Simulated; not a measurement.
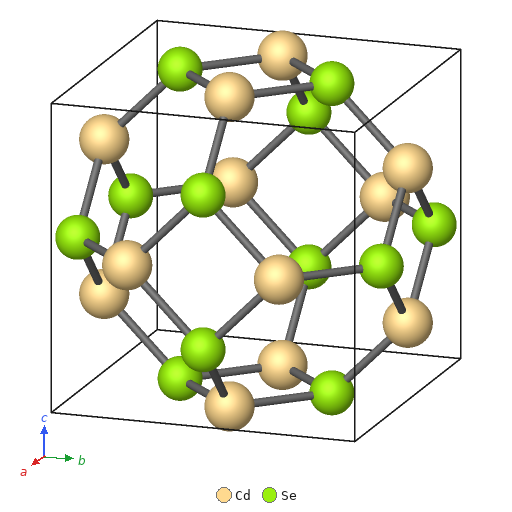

System: CdSe, space group Pm-3n (No. 223) (cell built by us, not taken from a database). The picture shows the conventional cell.

Input file:
```
crystal:
  lattice:
    - [7.6165853, 0.0, 0.0]
    - [0.0, 7.6165853, 0.0]
    - [0.0, 0.0, 7.6165853]
  atoms:
    - { symbol: Cd, position: [0.5, 0.0, 0.75] }
    - { symbol: Cd, position: [0.75, 0.5, 0.0] }
    - { symbol: Cd, position: [0.0, 0.75, 0.5] }
    - { symbol: Cd, position: [0.5, 0.0, 0.25] }
    - { symbol: Cd, position: [0.25, 0.5, 0.0] }
    - { symbol: Cd, position: [0.0, 0.25, 0.5] }
    - { symbol: Se, position: [0.0, 0.5, 0.75] }
    - { symbol: Se, position: [0.75, 0.0, 0.5] }
    - { symbol: Se, position: [0.5, 0.75, 0.0] }
    - { symbol: Se, position: [0.0, 0.5, 0.25] }
    - { symbol: Se, position: [0.25, 0.0, 0.5] }
    - { symbol: Se, position: [0.5, 0.25, 0.0] }
basis:
  ecutwfc: 420
kpoints:
  mp_grid: { grid: [4, 4, 4] }
hamiltonian:
  xc: pbe
scf:
  occupations: { method: fixed }
output:
  eigenvalues: true
phonons:
  method: dfpt
  dielectric: true
  rigid_motions: translations
```

Launched with:
```bash
dft run input.yaml --threads 4 --pin off --max-ram 8192MiB --backend cpu --events-out ev --progress --plain --runs-dir out
```

Calculation: infrared-active and silent optical phonons at the zone centre of an insulator with atoms at rest in the given cell, intensity summed over the level, zero macroscopic field, imaginary frequencies are negative; PAW. Level: PBE, no spin polarisation.

- wave cutoff: 420 eV
- k mesh: 4×4×4
- occupations: fixed
- pressure: 0 GPa

What does the calculation give for the infrared spectrum of the zone-centre phonons?

The strongest infrared line is at 150.1 cm⁻¹, followed by 169.9 (35 % of it).

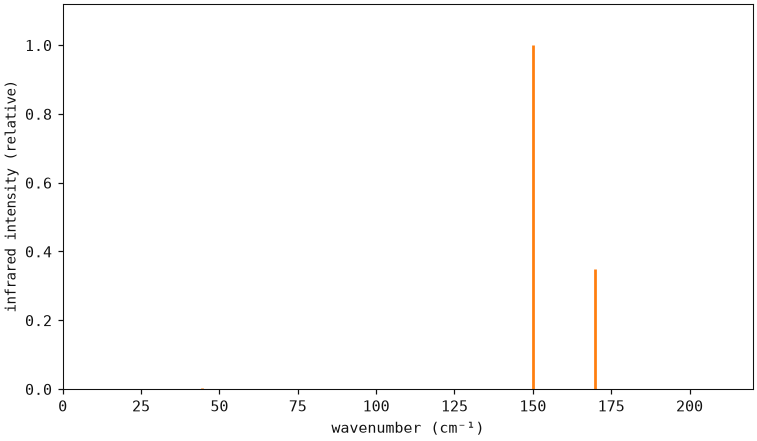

The spectrum is scaled to its strongest line. These are zero-field (TO) frequencies; inactive modes don't show.

Limits of the calculation: response not fully shown to be converged on the k mesh.

Cost: the PBE phonon run behind this took 13 min (wall time) on 4 threads of Arm Neoverse V2, with a peak memory of 5.7 GiB. The host was shared, and the program was a development build.
